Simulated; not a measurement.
```cif
data_structure
_symmetry_space_group_name_H-M 'P 1'
_symmetry_Int_Tables_number 1
_cell_length_a 3.9884
_cell_length_b 7.3285
_cell_length_c 3.9884
_cell_angle_alpha 90.000
_cell_angle_beta 120.000
_cell_angle_gamma 90.000
_cell_volume 100.96
loop_
_atom_site_label
_atom_site_type_symbol
_atom_site_fract_x
_atom_site_fract_y
_atom_site_fract_z
_atom_site_occupancy
Gd1 Gd 0.30325 0.50000 0.63658 1
Gd2 Gd 0.66667 0.00000 0.33333 1
Se1 Se 0.00000 0.75000 0.00000 1
Se2 Se 0.00000 0.25000 0.00000 1
```

Space group Pm; started from the antiNiAs prototype, which need not be the ambient phase; changed on purpose from its base cell (atom 1 (Gd) moved 0.12 A along x); not relaxed (largest force 0.6 eV/Å); Hubbard U of 6 eV on Gd f only; spin-polarised.

Computed with an electronic-structure code, DFT PBE+U, scalar-relativistic, plane waves, PAW.

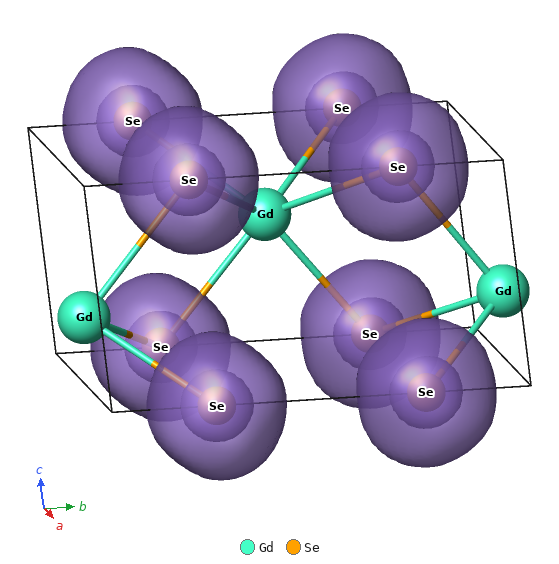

GdSe. Isosurface of the electron localisation function at 0.7 (purple), seen slightly off an axis. Only the valence region is drawn (cores and ρ < 0.01 e/Å³ removed). Sticks mark near contacts.

### Describe the localisation domains.

At this value the surface marks out two regions wrapped around Se (the valence shell of each), counted in one cell of 4 atoms. Any copies at cell faces, edges or corners count once. Along the contacts the grid gives the following. Gd–Se (2.86 Å): the ELF is about 0.25 at the midpoint: no shared electron pair shows on this line. Gd–Se (2.94 Å): the ELF is about 0.25 at the midpoint: no localised pair shows between them.

Cost: the PBE+U single point behind this (4 atoms in its input) took 74 s on 2 threads of Arm Neoverse V2, with a peak memory of 1.1 GiB. Launch command: `dft run input.yaml --threads 2 --pin off --max-ram 2662MiB --backend cpu --events-out ev --progress --plain --runs-dir out`. The host was shared with other jobs. The program was a development build.
